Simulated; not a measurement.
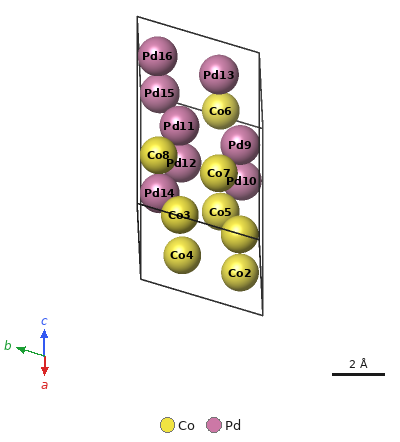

*The input geometry (spheres-only view of the cell of the calculation, seen at an oblique angle; atoms are numbered from 1 in the order of the input). An atom can appear more than once, as a periodic image.*

# CoPd: density-of-states calculation (part 1 of 2)

System: CoPd (16 atoms in the cell).
Method: DFT PBE, scalar-relativistic, plane waves, PAW, spin-polarised.

The structure was built on a prototype by a generator; it need not be a known phase. It belongs to a series of runs on one base structure; here: elements placed on the hcp lattice with like neighbours, relaxed. Figures and captions count atoms from 1; the log counts them from 0 in places.

## What the program printed
```
Warning: the band count 158 (scf.n_extra_bands) hosts the net moment |M| = 20.1800 μB (N_el = 280) but caps the reachable moment at 2·n_bands − N_el = 36.0000 μB, below the 181 bands that the automatic rule leaves for it — a moment growing past the seed, or the majority channel's smearing tail, pins there with fewer empty majority states than that count leaves; raise or omit scf.n_extra_bands unless the cap is intended
scf.n_extra_bands = 18 over 140 filled bands (N_el = 280.0): the run solves 158 bands
Engine: dft, x86_64-unknown-linux-gnu
Pseudopotentials: kind: paw
Pseudopotential: Co, paw, valence charge 17, recommended cutoff 420 eV (normal), Co.paw
Pseudopotential: Pd, paw, valence charge 18, recommended cutoff 420 eV (normal), Pd.paw
Functional definition: PBE
  parameter kappa = 0.804
  parameter beta = 0.06672455060314922
  exchange = pbe_x(kappa = kappa, mu = beta*pi^2/3)
  correlation = pbe_c(beta = beta)
Crystal: 16 atoms, lattice volume = 213.793 Å³
Basis set: ecut = 420 eV, 4161 PW (Γ), exchange–correlation on 72×72×120 points (8 copies of the dense FFT grid, shifted against one another)
Bands: 158, of which v1, the nominal top of the filled ones, is band 140 counted from 1 (139 counted from 0)
Symmetry: 1 space group operations
Space group: P1 (ITA 1), of the structure as read, at distance tolerance 6.0e-5 Å
Magnetic group: BNS 1.1 (UNI 1), of the structure as read, at distance tolerance 6.0e-5 Å
k-points: 76 of 144 (time reversal used)
Non-local potential: Co, projectors of the file, l = 0: 3, l = 1: 2, l = 2: 3, l = 3: 1
Non-local potential: Pd, projectors of the file, l = 0: 2, l = 1: 2, l = 2: 2, l = 3: 1
PAW form: soft (Blöchl's): semilocal exchange-correlation on the pseudo side does not see the compensation charge
PAW one-centre angular grid: Co, 590 points (default); XC on 64 Gauss nodes
PAW one-centre angular grid: Pd, 590 points (default); XC on 64 Gauss nodes
Initial density: superposition of atomic densities (chi_scale 0.1, normalization cell)
Starting moments: Σ|m| = 20.18 μB on 16 of 16 sites
Initial wavefunctions: pseudopotential atomic-orbital guess
Functional: x = pbe(κ = 0.804, μ = 0.2195149727645171), c = pbe(β = 0.06672455060314922)
SCF iter   1: F=—  HF=-96875.702197 eV  |F-HF|=—  |Δ(HF+E_count)|=         —  Δρ=4.24e-1 (↑1.99e-1 ↓4.24e-1)  dr2=1.76e3  dr2_m=5.32e1  M=3.205 μB ∫|m|=3.611 μB  β_m=0.30  ethr=3.10e-3  ⟨swp⟩=4.9  Hψ=78394  notcnv=0
preconditioner: auto → Kerker (q_TF=auto, 2.854 Å⁻¹)  [metal: Δε(μ)=0.002 eV  Ē_g=5.583 eV  σ=0.100 eV  W_gap=0.01  n_scr=96 (ndim 8)  ℏωp=31.3 eV  f_vac=0.000  D(μ)=16.50/eV (n_scr^D=184)]
spin=Collinear: Kerker preconditioning applied to the charge; magnetization (m = ρ↑ − ρ↓) channel mixes plain (no charge-response kernel on spin).
SCF iter   2: F=—  HF=-96816.534280 eV  |F-HF|=—  |Δ(HF+E_count)|=    5.92e1  Δρ=2.31e-1 (↑1.88e-1 ↓2.31e-1)  dr2=2.40e2  dr2_m=1.90e0  M=14.036 μB ∫|m|=14.384 μB  β_m=0.30  ethr=3.10e-3  ⟨swp⟩=3.5  Hψ=60166  notcnv=0  defer=648
SCF iter   3: F=—  HF=-96794.956080 eV  |F-HF|=—  |Δ(HF+E_count)|=    2.16e1  Δρ=7.39e-2 (↑3.71e-2 ↓7.39e-2)  dr2=7.32e1  dr2_m=1.27e0  M=14.022 μB ∫|m|=14.583 μB  β_m=0.30  ethr=3.10e-3  ⟨swp⟩=3.1  Hψ=54899  notcnv=0  defer=500
SCF iter   4: F=—  HF=-96794.642921 eV  |F-HF|=—  |Δ(HF+E_count)|=   3.13e-1  Δρ=1.55e-1 (↑1.15e-1 ↓1.55e-1)  dr2=1.73e2  dr2_m=1.51e0  M=13.516 μB ∫|m|=14.187 μB  β_m=0.30  ethr=3.10e-3  ⟨swp⟩=2.4  Hψ=53334  notcnv=0  defer=492
SCF iter   5: F=—  HF=-96791.450418 eV  |F-HF|=—  |Δ(HF+E_count)|=    3.19e0  Δρ=7.07e-2 (↑3.17e-2 ↓7.07e-2)  dr2=8.79e0  dr2_m=3.52e0  M=16.413 μB ∫|m|=17.142 μB  β_m=0.30  ethr=3.10e-3  ⟨swp⟩=2.6  Hψ=50381  notcnv=0  defer=493
SCF iter   6: F=—  HF=-96791.252949 eV  |F-HF|=—  |Δ(HF+E_count)|=   1.97e-1  Δρ=4.81e-2 (↑2.76e-2 ↓4.81e-2)  dr2=4.88e0  dr2_m=2.14e0  M=16.634 μB ∫|m|=17.526 μB  β_m=1.00  ethr=3.10e-3  ⟨swp⟩=2.0  Hψ=29745  notcnv=0  defer=500
SCF iter   7: F=—  HF=-96791.201384 eV  |F-HF|=—  |Δ(HF+E_count)|=   5.16e-2  Δρ=6.44e-2 (↑1.02e-2 ↓6.44e-2)  dr2=1.15e1  dr2_m=1.83e0  M=17.099 μB ∫|m|=18.249 μB  β_m=0.30  ethr=1.74e-3  ⟨swp⟩=2.1  Hψ=38618  notcnv=0  defer=506
SCF iter   8: F=—  HF=-96791.050948 eV  |F-HF|=—  |Δ(HF+E_count)|=   1.50e-1  Δρ=1.34e-2 (↑1.11e-2 ↓1.34e-2)  dr2=3.62e-1  dr2_m=2.11e-1  M=17.295 μB ∫|m|=18.525 μB  β_m=1.00  ethr=1.74e-3  ⟨swp⟩=2.0  Hψ=28261  notcnv=0  defer=501
SCF iter   9: F=—  HF=-96791.087920 eV  |F-HF|=—  |Δ(HF+E_count)|=   3.70e-2  Δρ=1.48e-2 (↑4.61e-3 ↓1.48e-2)  dr2=4.22e-1  dr2_m=1.20e-1  M=17.412 μB ∫|m|=18.754 μB  β_m=0.30  ethr=1.29e-4  ⟨swp⟩=2.0  Hψ=32675  notcnv=0  defer=501
SCF iter  10: F=—  HF=-96791.164639 eV  |F-HF|=—  |Δ(HF+E_count)|=   7.67e-2  Δρ=7.75e-3 (↑4.24e-3 ↓7.75e-3)  dr2=7.03e-2  dr2_m=5.59e-2  M=17.451 μB ∫|m|=18.834 μB  β_m=0.30  ethr=1.29e-4  ⟨swp⟩=1.7  Hψ=25095  notcnv=0  defer=501
SCF iter  11: F=—  HF=-96791.218676 eV  |F-HF|=—  |Δ(HF+E_count)|=   5.40e-2  Δρ=5.64e-3 (↑4.15e-3 ↓5.64e-3)  dr2=7.06e-2  dr2_m=3.01e-2  M=17.489 μB ∫|m|=18.909 μB  β_m=0.30  ethr=2.51e-5  ⟨swp⟩=2.0  Hψ=29105  notcnv=0  defer=501
SCF iter  12: F=—  HF=-96791.247505 eV  |F-HF|=—  |Δ(HF+E_count)|=   2.88e-2  Δρ=4.40e-3 (↑3.73e-3 ↓4.40e-3)  dr2=3.22e-2  dr2_m=2.40e-2  M=17.523 μB ∫|m|=18.970 μB  β_m=0.30  ethr=2.51e-5  ⟨swp⟩=1.6  Hψ=25401  notcnv=0  defer=501
Mixer restart at iter 12: flushing history
spin-set hold released at iteration 12 (site moments contracting): the magnetisation degrees of freedom join the quasi-Newton model from the next iteration; the mixer history was flushed
SCF iter  13: F=—  HF=-96791.267258 eV  |F-HF|=—  |Δ(HF+E_count)|=   1.98e-2  Δρ=7.34e-3 (↑3.42e-3 ↓7.34e-3)  dr2=1.21e-1  dr2_m=3.25e-2  M=17.544 μB ∫|m|=19.016 μB  β_m=0.37  ethr=1.15e-5  ⟨swp⟩=2.0  Hψ=39091  notcnv=0  defer=501
SCF iter  14: F=—  HF=-96791.301726 eV  |F-HF|=—  |Δ(HF+E_count)|=   3.45e-2  Δρ=1.86e-2 (↑4.11e-3 ↓1.86e-2)  dr2=8.86e-1  dr2_m=1.29e-1  M=17.590 μB ∫|m|=19.082 μB  β_m=0.05  ethr=1.15e-5  ⟨swp⟩=2.0  Hψ=46633  notcnv=0  defer=501  recentre
SCF iter  15: F=—  HF=-96791.271529 eV  |F-HF|=—  |Δ(HF+E_count)|=   3.02e-2  Δρ=2.89e-3 (↑2.76e-3 ↓2.89e-3)  dr2=4.80e-3  dr2_m=1.41e-2  M=17.563 μB ∫|m|=19.052 μB  β_m=0.06  ethr=1.15e-5  ⟨swp⟩=2.0  Hψ=46961  notcnv=0  defer=499
SCF iter  16: F=—  HF=-96791.281548 eV  |F-HF|=—  |Δ(HF+E_count)|=   1.00e-2  Δρ=2.06e-3 (↑2.06e-3 ↓1.93e-3)  dr2=8.21e-4  dr2_m=7.54e-3  M=17.599 μB ∫|m|=19.121 μB  β_m=0.20  ethr=1.71e-6  ⟨swp⟩=2.0  Hψ=44501  notcnv=0  defer=499
SCF iter  17: F=—  HF=-96791.284150 eV  |F-HF|=—  |Δ(HF+E_count)|=   2.60e-3  Δρ=1.26e-3 (↑6.88e-4 ↓1.26e-3)  dr2=2.97e-3  dr2_m=1.30e-3  M=17.638 μB ∫|m|=19.210 μB  β_m=0.21  ethr=2.93e-7  ⟨swp⟩=2.0  Hψ=45758  notcnv=0  defer=499
SCF iter  18: F=—  HF=-96791.284559 eV  |F-HF|=—  |Δ(HF+E_count)|=   4.09e-4  Δρ=8.63e-4 (↑4.83e-4 ↓8.63e-4)  dr2=1.10e-3  dr2_m=7.10e-4  M=17.636 μB ∫|m|=19.208 μB  β_m=0.24  ethr=2.93e-7  ⟨swp⟩=2.0  Hψ=43465  notcnv=0  defer=499
SCF iter  19: F=—  HF=-96791.284857 eV  |F-HF|=—  |Δ(HF+E_count)|=   2.98e-4  Δρ=3.50e-4 (↑1.55e-4 ↓3.50e-4)  dr2=2.47e-4  dr2_m=1.05e-4  M=17.633 μB ∫|m|=19.207 μB  β_m=0.31  ethr=2.93e-7  ⟨swp⟩=2.0  Hψ=23934  notcnv=0  defer=499
SCF iter  20: F=—  HF=-96791.284902 eV  |F-HF|=—  |Δ(HF+E_count)|=   4.47e-5  Δρ=3.54e-4 (↑7.07e-5 ↓3.54e-4)  dr2=2.98e-4  dr2_m=4.78e-5  M=17.632 μB ∫|m|=19.208 μB  β_m=0.28  ethr=8.81e-8  ⟨swp⟩=1.6  Hψ=24433  notcnv=0  defer=499
SCF iter  21: F=—  HF=-96791.284903 eV  |F-HF|=—  |Δ(HF+E_count)|=   1.00e-6  Δρ=1.07e-4 (↑5.35e-5 ↓1.07e-4)  dr2=1.79e-5  dr2_m=7.62e-6  M=17.631 μB ∫|m|=19.208 μB  β_m=0.48  ethr=8.81e-8  ⟨swp⟩=1.0  Hψ=23513  notcnv=0  defer=499
SCF iter  22: F=—  HF=-96791.285192 eV  |F-HF|=—  |Δ(HF+E_count)|=   2.89e-4  Δρ=1.10e-4 (↑2.97e-5 ↓1.10e-4)  dr2=5.40e-5  dr2_m=4.34e-6  M=17.632 μB ∫|m|=19.209 μB  β_m=0.48  ethr=6.38e-9  ⟨swp⟩=2.0  Hψ=34701  notcnv=0  defer=503
SCF iter  23: F=—  HF=-96791.285193 eV  |F-HF|=—  |Δ(HF+E_count)|=   1.15e-6  Δρ=1.13e-4 (↑2.34e-5 ↓1.13e-4)  dr2=3.83e-5  dr2_m=4.42e-6  M=17.631 μB ∫|m|=19.208 μB  β_m=0.44  ethr=6.38e-9  ⟨swp⟩=2.0  Hψ=30949  notcnv=0  defer=503
SCF iter  24: F=—  HF=-96791.285194 eV  |F-HF|=—  |Δ(HF+E_count)|=   1.05e-6  Δρ=1.23e-4 (↑2.24e-5 ↓1.23e-4)  dr2=4.06e-5  dr2_m=5.24e-6  M=17.631 μB ∫|m|=19.208 μB  β_m=0.35  ethr=6.38e-9  ⟨swp⟩=2.0  Hψ=27571  notcnv=0  defer=503
SCF iter  25: F=—  HF=-96791.285194 eV  |F-HF|=—  |Δ(HF+E_count)|=   1.15e-7  Δρ=8.79e-5 (↑1.55e-5 ↓8.79e-5)  dr2=1.86e-5  dr2_m=2.74e-6  M=17.631 μB ∫|m|=19.208 μB  β_m=0.30  ethr=6.38e-9  ⟨swp⟩=1.6  Hψ=24310  notcnv=0  defer=503
SCF iter  26: F=—  HF=-96791.285194 eV  |F-HF|=—  |Δ(HF+E_count)|=   7.34e-8  Δρ=5.46e-5 (↑1.19e-5 ↓5.46e-5)  dr2=9.44e-6  dr2_m=1.21e-6  M=17.631 μB ∫|m|=19.208 μB  β_m=0.31  ethr=6.38e-9  ⟨swp⟩=1.1  Hψ=23554  notcnv=0  defer=503
SCF iter  27: F=—  HF=-96791.285195 eV  |F-HF|=—  |Δ(HF+E_count)|=   4.81e-7  Δρ=7.46e-5 (↑1.42e-5 ↓7.46e-5)  dr2=1.42e-5  dr2_m=1.92e-6  M=17.631 μB ∫|m|=19.208 μB  β_m=0.31  ethr=3.37e-9  ⟨swp⟩=1.6  Hψ=23915  notcnv=0  defer=503
SCF iter  28: F=—  HF=-96791.285194 eV  |F-HF|=—  |Δ(HF+E_count)|=   5.27e-7  Δρ=2.07e-5 (↑5.91e-6 ↓2.07e-5)  dr2=6.43e-7  dr2_m=2.23e-7  M=17.631 μB ∫|m|=19.208 μB  β_m=0.39  ethr=3.37e-9  ⟨swp⟩=1.0  Hψ=23517  notcnv=0  defer=503
SCF iter  29: F=—  HF=-96791.285194 eV  |F-HF|=—  |Δ(HF+E_count)|=   1.37e-7  Δρ=2.43e-5 (↑4.56e-6 ↓2.43e-5)  dr2=1.24e-6  dr2_m=2.49e-7  M=17.631 μB ∫|m|=19.208 μB  β_m=0.39  ethr=2.30e-10  ⟨swp⟩=2.0  Hψ=26642  notcnv=0  defer=503
SCF iter  30: F=—  HF=-96791.285194 eV  |F-HF|=—  |Δ(HF+E_count)|=   6.23e-8  Δρ=2.07e-5 (↑4.64e-6 ↓2.07e-5)  dr2=1.18e-6  dr2_m=1.41e-7  M=17.631 μB ∫|m|=19.208 μB  β_m=0.34  ethr=2.30e-10  ⟨swp⟩=2.0  Hψ=27821  notcnv=0  defer=503
SCF iter  31: F=—  HF=-96791.285194 eV  |F-HF|=—  |Δ(HF+E_count)|=   5.03e-8  Δρ=2.42e-5 (↑3.22e-6 ↓2.42e-5)  dr2=1.64e-6  dr2_m=2.36e-7  M=17.631 μB ∫|m|=19.208 μB  β_m=0.25  ethr=2.30e-10  ⟨swp⟩=2.0  Hψ=30765  notcnv=0  defer=503
SCF iter  32: F=—  HF=-96791.285194 eV  |F-HF|=—  |Δ(HF+E_count)|=   2.43e-8  Δρ=7.98e-6 (↑3.09e-6 ↓7.98e-6)  dr2=1.07e-7  dr2_m=4.53e-8  M=17.631 μB ∫|m|=19.208 μB  β_m=0.30  ethr=2.30e-10  ⟨swp⟩=1.2  Hψ=23748  notcnv=0  defer=503
SCF iter  33: F=—  HF=-96791.285194 eV  |F-HF|=—  |Δ(HF+E_count)|=   1.79e-8  Δρ=1.06e-5 (↑2.46e-6 ↓1.06e-5)  dr2=2.87e-7  dr2_m=3.89e-8  M=17.631 μB ∫|m|=19.208 μB  β_m=0.22  ethr=3.57e-11  ⟨swp⟩=12.0  Hψ=149951  notcnv=0
SCF iter  34: F=-96791.285194 eV  HF=-96791.285194 eV  |F-HF|=5.43e-8  |Δ(HF+E_count)|=   9.87e-9  Δρ=5.55e-6 (↑2.00e-6 ↓5.55e-6)  dr2=6.98e-8  dr2_m=1.57e-8  M=17.631 μB ∫|m|=19.208 μB  ethr=3.57e-11  ⟨swp⟩=5.2  Hψ=127598  notcnv=0
SCF 1 converged in 34 iterations: F = -96791.285194 eV  dr2 = 6.98e-8
  greatest PAW one-centre occupation: 1.002 electrons in one spin orbital (limit 2), on the Co atom at site 5 (counted from 0), in its partial waves of l = 1
```

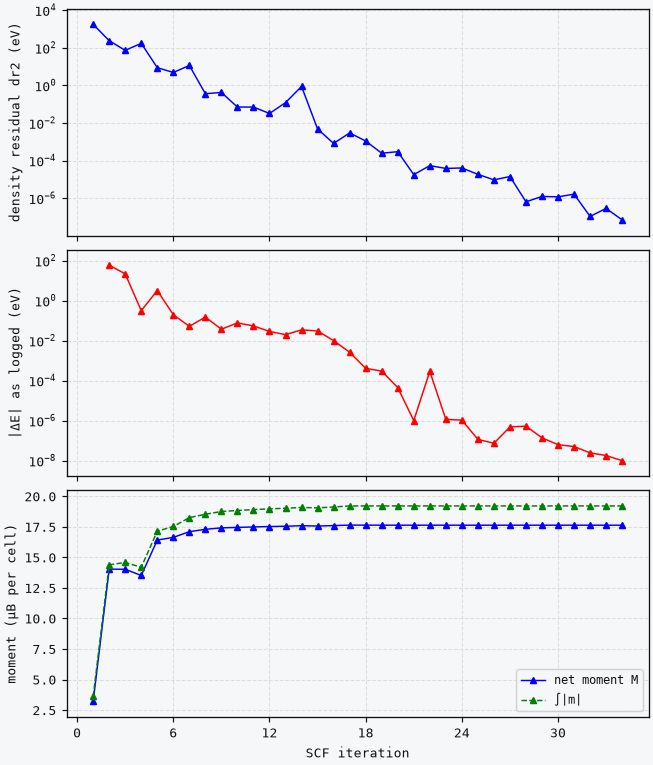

*Convergence of the self-consistent field: density residual dr2, size of the energy change and magnetic moment against the SCF iteration.*

The residual falls unevenly and jumps up by a factor of two or more 7 times on the way down. The net moment goes from 3.2 to 17.6 μB per cell.

```
SCF converged after 34 iterations
Magnetization: 17.6313 μB (148.8156 up, 131.1844 down)
Absolute magnetization: 19.2110 μB (∫|ρ↑−ρ↓|, with the PAW one-centre terms)
Spin contamination: 0.4117 ħ² per cell (⟨S²⟩ above its minimum at these occupations)
Per-site moments (μB) at R_I (Å): [(1.9136235732200046, 1.0200647153192333), (1.9558888744977077, 1.0160887506977476), (1.9874913259105225, 1.0057963229399114), (1.9559179849344097, 1.016236587675544), (1.9611813120024664, 1.0160887506977476), (2.004860398939686, 1.027059531814223), (1.956992119653637, 1.005994895604119), (1.956952480401859, 1.0057963229399114), (0.30789068419221605, 1.1007585284386776), (0.2736385040007482, 1.0919425476332663), (0.25178831992751843, 1.0978580789485264), (0.27370223238303, 1.0919425476332663), (0.3701045554174567, 1.0674773609492825), (0.3892164320991639, 1.0416286928504592), (0.36102017659940766, 1.0747353359695555), (0.3701160737490403, 1.06746821981225)]
Free energy (F): -96791.285194 eV
Harris-Foulkes:  -96791.285194 eV  (|F-HF|=5.43e-8)
Internal energy: -96791.216680 eV  (E = F + TS)
E sigma→0 (E₀):  -96791.250937 eV
Entropy (-TS):   -0.068514 eV (-4.282 meV/atom)
Fermi energy:    18.654759 eV
--- Per-component energies (eV) ---
  E_band       = -3278.922107
  E_kinetic    = 7717.433610
  E_local      = -38445.930027  (includes V_loc(G=0)·N_el)
  E_nonlocal   = 5382.864492
  E_hartree    = 15971.368170
  E_xc         = -2615.227559
  E_vxc        = -3326.054796  (∫ρ·V_xc dr)
  E_paw        = -42127.735003  (= ΣΔE_a)
  E_vpaw       = -6549.976149  (= ΣTr[D̂ρ^β])
  E_aug_tail   = 0.002220  (compensation charges beyond the density's cutoff)
  E_ewald      = -42673.992582
  E_smearing   = -0.068514  (= −TS)
  E_closure    = -0.000000  (closes the sum)
  Σ components = -96791.285194   (vs F -96791.285194, Δ=0.00e0)
--- Forces (eV/Å), atoms counted from 1 ---
  atom   1  Co     0.00644634    -0.00539948     0.07790500
  atom   2  Co     0.00085390     0.01948045     0.06193698
  atom   3  Co    -0.00593715     0.00147058     0.09345002
  atom   4  Co    -0.01781008    -0.00876665     0.06275834
  atom   5  Co     0.00168594    -0.00094436    -0.08873491
  atom   6  Co     0.00480237    -0.00155177    -0.00067059
  atom   7  Co     0.00650751     0.00523803    -0.08707627
  atom   8  Co    -0.00199692    -0.00744680    -0.08741166
  atom   9  Pd     0.00326161    -0.00036094    -0.03139645
  atom  10  Pd     0.01290969     0.03272875     0.01087055
  atom  11  Pd    -0.00582012     0.00192691    -0.01713420
  atom  12  Pd    -0.02180007    -0.02691084     0.00790454
  atom  13  Pd     0.00606558    -0.01248903     0.02334963
  atom  14  Pd     0.00372861    -0.00170796    -0.10173347
  atom  15  Pd    -0.00498515     0.00470798     0.05141900
  atom  16  Pd     0.01207478     0.00003145     0.02455380
  max |Σ_I F_I| component: 1.32e-5 eV/Å
--- Stress (GPa, compression-positive) ---
        0.637971       0.026203       0.012989
        0.026203       0.659638      -0.003768
        0.012979      -0.003762      -0.641451
  P = ⅓ Tr σ = 0.2187 GPa (2.187 kbar)
--- Band table (eV; the first three rows and the last of 152) ---
  k-point 0 ↑: bands = ["-77.7474", "-77.6883", "-77.6785", "-77.6244", "-77.6192", "-77.6025", "-77.5965", "-77.5682", "-66.1938", "-66.0138", "-65.9805", "-65.9543", "-65.8460", "-65.7734", "-65.7437", "-65.7390", "-41.0719", "-41.0378", "-41.0191", "-41.0080", "-40.9954", "-40.9923", "-40.9426", "-40.9308", "-40.9273", "-40.9040", "-40.9022", "-40.8916", "-40.8813", "-40.8802", "-40.8694", "-40.8591", "-40.8551", "-40.8369", "-40.8285", "-40.8062", "-40.8050", "-40.7946", "-40.7628", "-40.7462",
      "-31.9610", "-31.9512", "-31.9171", "-31.9094", "-31.8298", "-31.8128", "-31.7887", "-31.7826", "-31.7531", "-31.7372", "-31.6837", "-31.6535", "-31.6323", "-31.5710", "-31.5568", "-31.5324", "-31.4549", "-31.4525", "-31.4379", "-31.4249", "-31.4166", "-31.4108", "-31.3401", "-31.3318", "10.5210", "12.4359", "12.5758", "12.9089", "13.0670", "13.1146", "13.1242", "13.2345", "13.3047", "13.3827", "13.3982", "13.4691", "13.5351", "13.6014", "13.6412", "13.8012",
      "13.8299", "13.8826", "14.0174", "14.3785", "14.4435", "14.5283", "14.6108", "14.6371", "14.6792", "15.1152", "15.4416", "15.4429", "15.4970", "15.5097", "15.5437", "15.5669", "15.5829", "15.5930", "15.6982", "15.7128", "15.8070", "15.8164", "15.9762", "15.9927", "16.0186", "16.0227", "16.0462", "16.1321", "16.2246", "16.2676", "16.2680", "16.2900", "16.3690", "16.4087", "16.4929", "16.4932", "16.5591", "16.6330", "16.6635", "16.6750",
      "17.2371", "17.2451", "17.2786", "17.3056", "17.3231", "17.3530", "17.3753", "17.3897", "17.4069", "17.4134", "17.4359", "17.4469", "17.4730", "17.4876", "17.6112", "17.6549", "17.7167", "17.7621", "17.9245", "17.9342", "17.9469", "17.9536", "18.0036", "18.4721", "18.6348", "18.6378", "18.6703", "19.0064", "19.9533", "20.0028", "20.0779", "20.1976", "20.2747", "20.2822", "20.3877", "20.4982", "20.5694", "21.9231"]
```

Timing: the PBE single point behind this (16 atoms in its input) took 6.4 min of wall time on 4 threads of Intel Xeon Platinum 8375C (Ice Lake), with a peak memory of 3.7 GiB. Launch command: `dft run input.yaml --threads 4 --pin off --max-ram 9216MiB --backend cpu --events-out ev --progress --plain --runs-dir out`. The machine was shared, and the program was a development build.
